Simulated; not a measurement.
PtS

The calculation's input:

```
crystal:
  lattice:
    - [0.0, 2.7081374049, 2.7081374049]
    - [2.7081374049, 0.0, 2.7081374049]
    - [2.7081374049, 2.7081374049, 0.0]
  atoms:
    - { symbol: Pt, position: [0.0, 0.0, 0.0], spin: 0.05 }
    - { symbol: S, position: [0.2869257482, 0.2869257482, 0.2130742518] }
basis:
  ecutwfc: 420
  ecutrho_ratio: 4
kpoints:
  mp_grid: { grid: [10, 10, 10] }
hamiltonian:
  xc: pbe
scf:
  occupations: { method: gaussian, width: 0.05 }
  lower_state_search: "off"
output:
  forces: true
  stress: true
  eigenvalues: true
  populations: true
  write_density: true
  write_potential: true
  elf: true
  volumetric_format: npy
magnetization:
  spin_polarized: true
checkpoint:
  read: start.run
  write: ck
  compress: false
  write_wavefunctions: false
  write_every: 100000
```

Command:

```sh
dft run input.yaml --threads 2 --pin off --max-ram 2662MiB --backend cpu --events-out ev --progress --plain --runs-dir out
```

Below, planes, directions and counts refer to the conventional cell (a = 3.83 Å, b = 3.83 Å, c = 5.42 Å, α = 90.00°, β = 90.00°, γ = 90.00°).

Space group Imm2; started from the zincblende prototype, which need not be the ambient phase; changed on purpose from its base cell (atom 2 (S) moved 0.2 A along z); not relaxed (largest force 1.2 eV/Å); computed pressure about 2 GPa in this cell; the program warned that a starting moment wasn't kept; spin-polarised, but the moments vanished.

Computed with DFT PBE, scalar-relativistic, plane waves, PAW.

What can the converged valence pseudo-density and electron localisation function tell about the bonding?

Answer. Pt–S (2.24 Å): ρ at the midpoint is about 0.88 e/Å³; the ELF peaks at about 0.85 in the valence shell of S, 0.7 Å from its nucleus, and is about 0.40 at the midpoint.

Metal or insulator at this level of theory?

Answer. It has no gap at the Fermi level in this calculation; for some compounds with open d or f shells that is a failure of the functional, or of the magnetic order tried, and not a property.

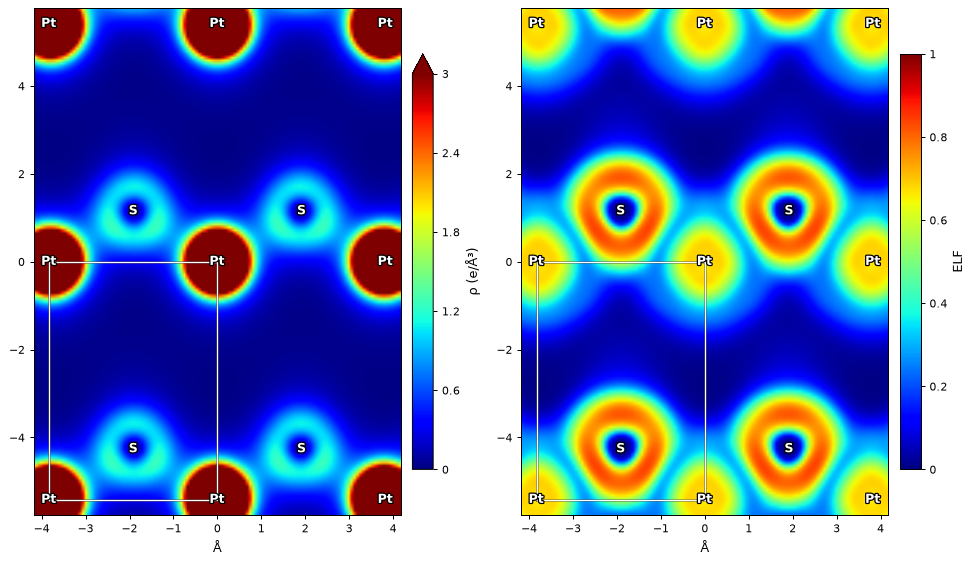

Computed valence pseudo-density and electron localisation function on the (100) plane of the conventional cell, in this order. 

The density is the valence pseudo-density of a PAW calculation; it isn't the true density close to the nuclei.

Time and hardware: the PBE single point behind this (2 atoms in its input) needed 13 s (wall time) on 2 threads of Arm Neoverse V2, with a peak memory of 0.48 GiB. The host was shared with other jobs. The program was a development build.
